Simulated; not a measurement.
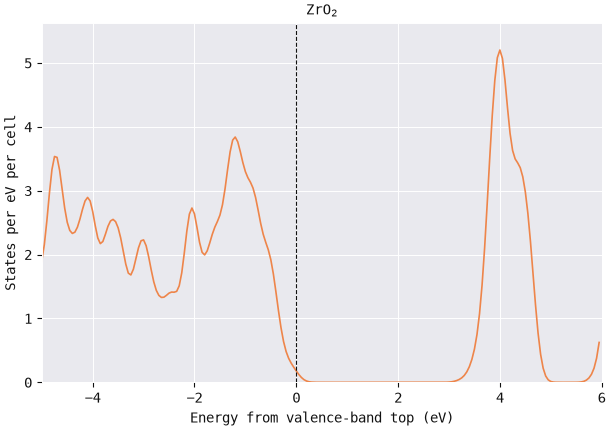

Density of states. Energies are counted from the top of the valence band. The curve is built from the levels of the k mesh with Gaussians 0.3 eV wide, which also blur the band edges.

System: ZrO₂, space group Fm-3m, 3 atoms in the cell, fluorite type.

```yaml
crystal:
  lattice:
    - [0.00000, 2.54471, 2.54471]
    - [2.54471, 0.00000, 2.54471]
    - [2.54471, 2.54471, 0.00000]
  atoms:
    - { symbol: Zr, position: [0.00000, 0.00000, 0.00000] }
    - { symbol: O, position: [0.25000, 0.25000, 0.25000] }
    - { symbol: O, position: [0.75000, 0.75000, 0.75000] }
```

Method: DFT, LDA, plane waves, PAW, no spin polarisation, 8×8×8 k mesh.

> Is there a gap at the Fermi level, and how wide?

There is a gap; over the k points computed it is 3.25 eV (indirect; the smallest direct gap is 3.66 eV).

The cell is at −9 GPa in this functional.

Cost: the LDA single point behind this (3 atoms in its input) took 0.37 s of wall time on 4 threads of Intel Xeon 6975P-C (Granite Rapids), with a peak memory of 0.32 GiB. The host was shared, and the program was a development build.
